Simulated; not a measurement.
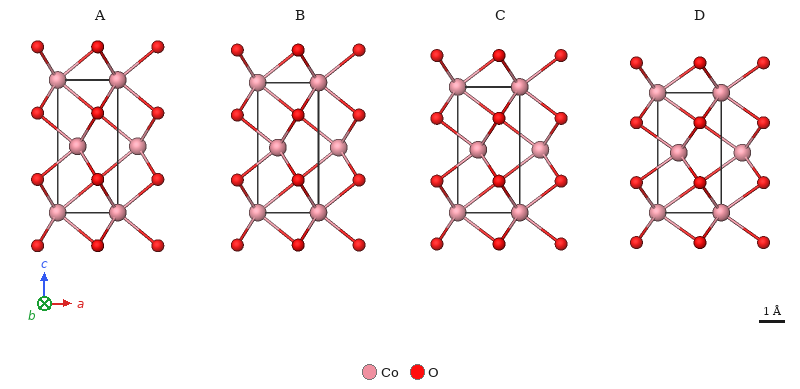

4 geometries from one relaxation of solid CoO (a generated structure, set up in P6_3/mmc), in shuffled order. Style: ball-and-stick. Shown: the cell of the calculation, along the b axis.

Case: stacking AB.

Theory: DFT PBE, scalar-relativistic, plane waves, PAW. (plane-wave cutoff 420 eV; k-point mesh 12 × 12 × 9; occupations gaussian; smearing width 0.1 eV; collinear spin; cell and atoms relaxed; force threshold 0.01 eV/Å; at most 45 steps)

Order the frames from highest to lowest energy.

Answer. D, C, B, A. They are steps 0, 1, 2, 11, at +78.7 meV per atom, +23.6 meV per atom, +7.5 meV per atom relative to the last. The atoms keep their places relative to the cell (all moves are under 0.005 Å). The drawn cell changes as follows: a = b 3.005 → 2.842 Å (−5.4 %), c 4.904 → 5.428 Å (+10.7 %); the volume changes by −0.9 %. Near-neighbour distances that change, for instance: Co–O 2.124 → 2.129 Å. Bond angles that change, for instance: O–Co–O 70.5° → 79.2°, Co–O–Co 90.0° → 96.3°, O–Co–O 90.0° → 83.7°. The space group stays P6_3/mmc (No. 194). After 8 accepted moves (11 points after the start) the energy has fallen by 78.7 meV per atom. All forces vanish by symmetry, so only the cell relaxes. Pressure: 1.95 GPa at the start and 0.00 GPa at the end. The SCF was repeated 3 times at an unchanged geometry on a basis and grid sized afresh for the cell, which shifted the energy by 5.5 meV per atom at most. The run may lie on a higher electronic state than the lowest, so the end point isn't shown to be the ground-state structure. Cost: 74 s on 2 threads of Arm Neoverse V2, on a shared host, peak memory 0.47 GiB.
